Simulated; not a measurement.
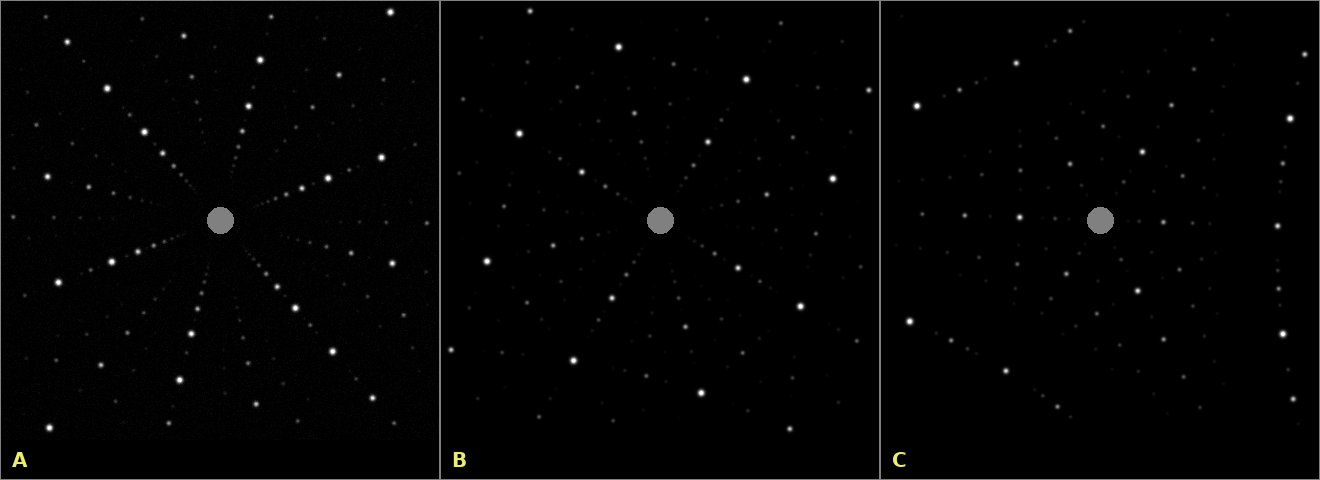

Simulated back-reflection Laue patterns (white X-rays, 0.45 to 2.2 Å, flat plate covering ±45° about the beam, kinematic intensities, seen from the source). Crystal: Zr, space group Im-3m (No. 229), a = 3.60 Å. Structure: the input geometry of an electronic-structure calculation (not necessarily at equilibrium); the starting structure was generated, so it need not be a known form of this composition.

```cif
data_structure
_symmetry_space_group_name_H-M 'Im-3m'
_symmetry_Int_Tables_number 229
_cell_length_a 3.5957
_cell_length_b 3.5957
_cell_length_c 3.5957
_cell_angle_alpha 90.000
_cell_angle_beta 90.000
_cell_angle_gamma 90.000
_cell_volume 46.49
loop_
_atom_site_label
_atom_site_type_symbol
_atom_site_symmetry_multiplicity
_atom_site_Wyckoff_symbol
_atom_site_fract_x
_atom_site_fract_y
_atom_site_fract_z
_atom_site_occupancy
Zr1 Zr 2 a 0.00000 0.00000 0.00000 1
```

**The directions [001], [110], [111] point towards the source, in some order. Which is which?**

A: [110], symmetry 2mm (a twofold axis with two mirror lines). B: [001], symmetry 4mm (a fourfold axis with mirror lines). C: [111], symmetry 3m (a threefold axis with three mirror lines). The Laue class is m-3m.

Timing: the PBE single point behind this needed 0.34 s (wall time) on 4 threads (processor not recorded). The program was a development build.
